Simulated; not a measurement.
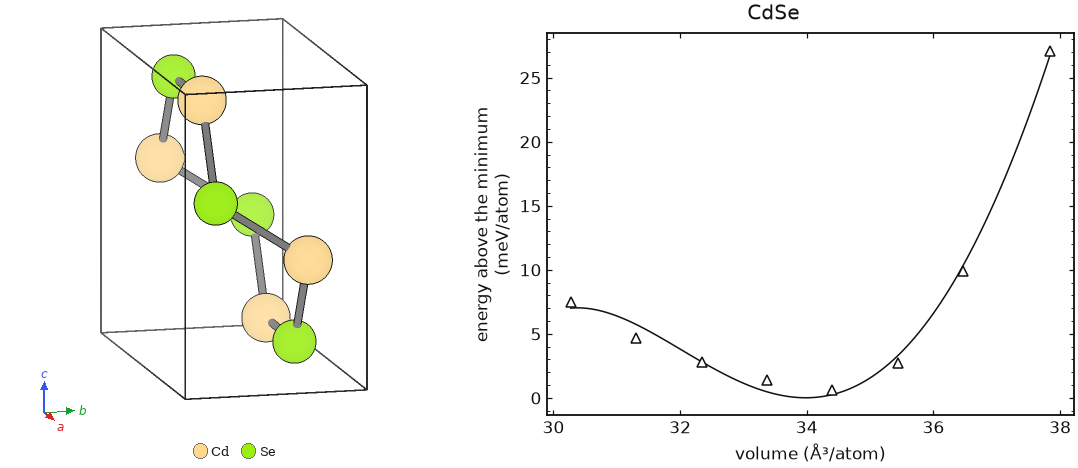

The figure shows the energy above the minimum against volume for CdSe, space group Pnma (No. 62) (cell built by us, not taken from a database). The conventional cell is drawn beside the plot.

Starting cell:
```cif
data_structure
_symmetry_space_group_name_H-M 'P 1'
_symmetry_Int_Tables_number 1
_cell_length_a 8.1647
_cell_length_b 4.5070
_cell_length_c 7.4791
_cell_angle_alpha 90.000
_cell_angle_beta 90.000
_cell_angle_gamma 90.000
_cell_volume 275.22
loop_
_atom_site_label
_atom_site_type_symbol
_atom_site_fract_x
_atom_site_fract_y
_atom_site_fract_z
_atom_site_occupancy
Cd1 Cd 0.84076 0.75000 0.39901 1
Cd2 Cd 0.65924 0.25000 0.89901 1
Cd3 Cd 0.34076 0.75000 0.10099 1
Cd4 Cd 0.15924 0.25000 0.60099 1
Se1 Se 0.82232 0.25000 0.59595 1
Se2 Se 0.67768 0.75000 0.09595 1
Se3 Se 0.32232 0.25000 0.90405 1
Se4 Se 0.17768 0.75000 0.40405 1
```

How it was computed, with an electronic-structure code: third-order Birch-Murnaghan fit to density functional energies at scaled volumes of the given relaxed cell, shape and atoms relaxed at each volume (as far as symmetry leaves them free); energies count from the fitted minimum; plane waves with PAW datasets, Γ-centred k mesh. Level: PBE, no spin polarisation.

wave cutoff 420 eV; k mesh 4×6×4; occupations Gaussian; smearing width 0.02 eV.

From this curve and the settings, what does the calculation give for the pressure and gap on the k mesh at the same points?

The pressure falls from 0.56 GPa at volume 30.274 Å³/atom to −2.48 GPa at 37.843 Å³/atom, and changes sign near 34.4 Å³/atom. The gap on the k mesh stays open and runs from 0.764 eV at volume 30.274 Å³/atom to 0.531 eV at 37.843 Å³/atom, with its largest value, 0.916 eV, at 32.338 Å³/atom.

| volume (Å³/atom) | pressure (GPa) | gap on the k mesh (eV) |
| --- | --- | --- |
| 30.274 | 0.56 | 0.764 |
| 31.306 | 0.34 | 0.850 |
| 32.338 | 0.22 | 0.916 |
| 33.370 | 0.18 | 0.858 |
| 34.402 | 0.00 | 0.747 |
| 35.435 | −0.69 | 0.660 |
| 36.467 | −1.54 | 0.603 |
| 37.843 | −2.48 | 0.531 |

Note: poor fit; pressure derivative unusual.

Wall-clock times with 8 atoms in the input, where recorded: PBE cell relaxation, 28 s; PBE fixed-volume relaxation (7 runs), 64 s to 1.8 min each. They ran on 4 threads of Intel Xeon Platinum 8259CL (Skylake/Cascade Lake). Launch command: `dft run input.yaml --threads 4 --pin off --max-ram 8192MiB --backend cpu --events-out ev --progress --plain --runs-dir out`. The times give a sense of scale, and aren't a controlled comparison. The hosts were shared, so the times are rough. The program was a development build.
